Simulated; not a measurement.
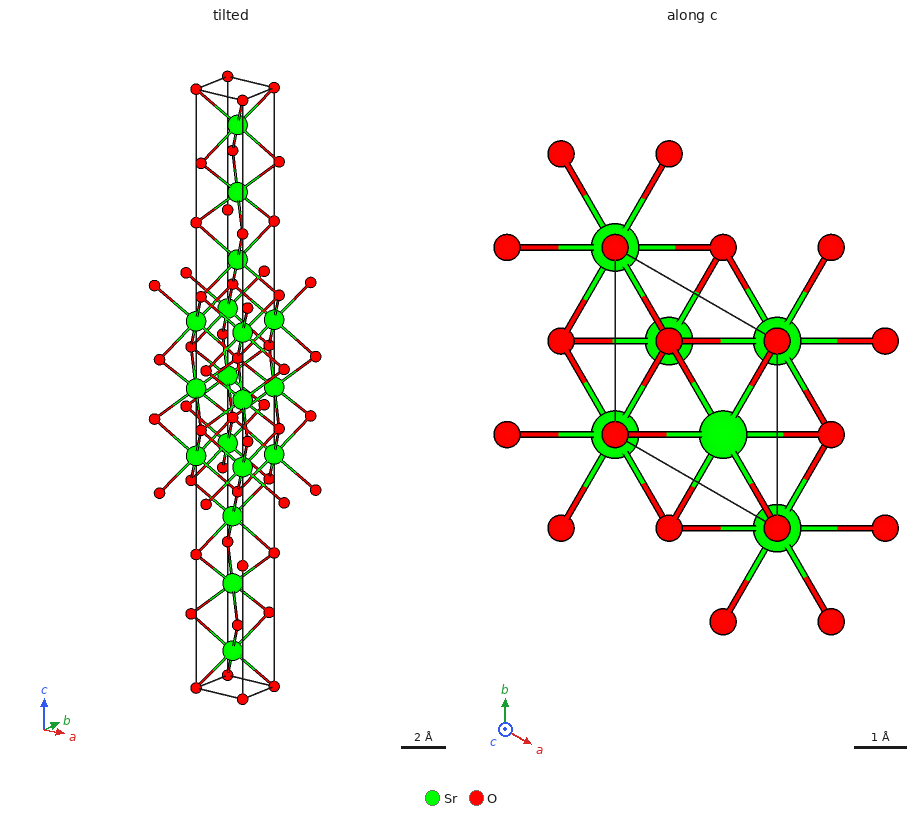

Ball-and-stick representation of a periodic structure, projected slightly off an axis and along the c axis. The box is the conventional unit cell; atoms on or close to its faces, edges and corners are drawn wherever they repeat. Some neighbours outside the box are added.

SrO, space group R-3m (No. 166), a = 3.614 Å, b = 3.614 Å, c = 27.984 Å, α = 90.00°, β = 90.00°, γ = 120.00°. Its origin is a structure type filled with these elements by a generator (whether the compound takes this form wasn't checked). Earlier steps of the study may have refined or changed the cell and positions. The program was used for an electronic-structure calculation on it.

This one geometry was computed with an electronic-structure code (DFT, plane waves, PAW) at three levels of theory: r2SCAN, PBEsol and PBE.

Which level gives the highest pressure at this volume, and what does that say about its equilibrium volume?

Answer. Highest: PBE (0.0 GPa), which points to the largest equilibrium volume. Lowest, with the smallest volume: PBEsol (-3.6 GPa). Levels within 0.5 GPa of each other can't be told apart.

How does the band gap change with the level of theory?

Answer. PBEsol: a gap of 3.40 eV, indirect; PBE: a gap of 3.50 eV, indirect; r2SCAN: a gap of 3.99 eV, indirect.

Collect the results in a table.

Answer.
| level | cutoff (eV) | k-mesh of the run's cell | gap (eV) | pressure (GPa) |
| --- | --- | --- | --- | --- |
| r2SCAN | 500 | 6×6×6 | 3.99 | -1.9 |
| PBEsol | 420 | 6×6×6 | 3.40 | -3.6 |
| PBE | 420 | 6×6×6 | 3.50 | 0.0 |

Gaps are taken on the k-mesh, the band path or extra points of each run.

Wall times with 6 atoms in the input: PBEsol single point, 56 s; PBE single point, 57 s; r2SCAN single point, 94 s. They ran on one thread of Arm Neoverse V1. Launch command: `dft run input.yaml --threads 1 --pin off --max-ram 2560MiB --backend cpu --events-out ev --progress --plain --runs-dir out`. This isn't a like-for-like benchmark. The hosts were shared with other jobs. The program was a development build.
